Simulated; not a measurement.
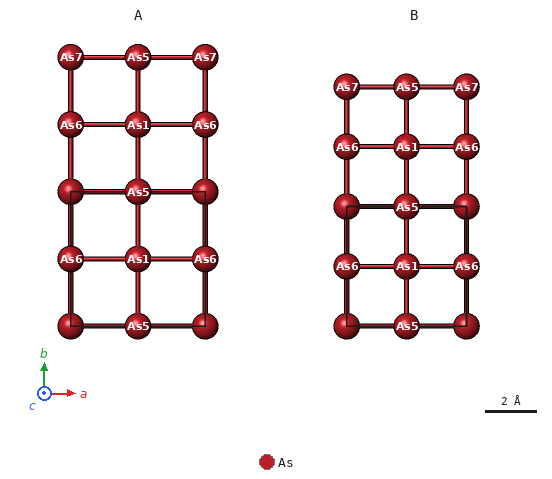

Two geometries of crystalline As (a generated structure, set up in Pm-3m) (coarse preliminary run), drawn at one scale. One is the start of a relaxation, the other its converged end. Style: ball-and-stick. Shown: the cell of the calculation, repeated 1 × 2 × 1 with one cell outlined, along the c axis.

Level of theory: DFT PBE, scalar-relativistic, plane waves, PAW. (plane-wave cutoff 420 eV; k-point mesh 4 × 4 × 4; occupations gaussian; smearing width 0.1 eV; no spin polarisation; cell and atoms relaxed; force threshold 0.04 eV/Å; at most 70 steps)

Q: Which one is relaxed?

A: Structure A is the relaxed one. The atoms keep their places relative to the cell (all moves are under 0.005 Å). Cell: a = b = c 4.760 → 5.348 Å (+12.4 %). Volume +41.8 %. Some distances before and after: As–As 2.380 → 2.674 Å. The space group stays Pm-3m (No. 221). The energy falls by 5.587 eV per cell of the calculation in 5 accepted moves (7 points after the start). All forces vanish by symmetry, so only the cell relaxes. The pressure goes from 53.77 to 0.12 GPa. At 2 points the geometry stayed and the basis and grid were re-selected for the new cell (energy shift of 66.6 meV per cell of the calculation at most each time). Cost: 22 s on 1 thread of Intel(R) Xeon(R) Platinum 8559C (Emerald Rapids), with other jobs on the host, peak memory 0.49 GiB.
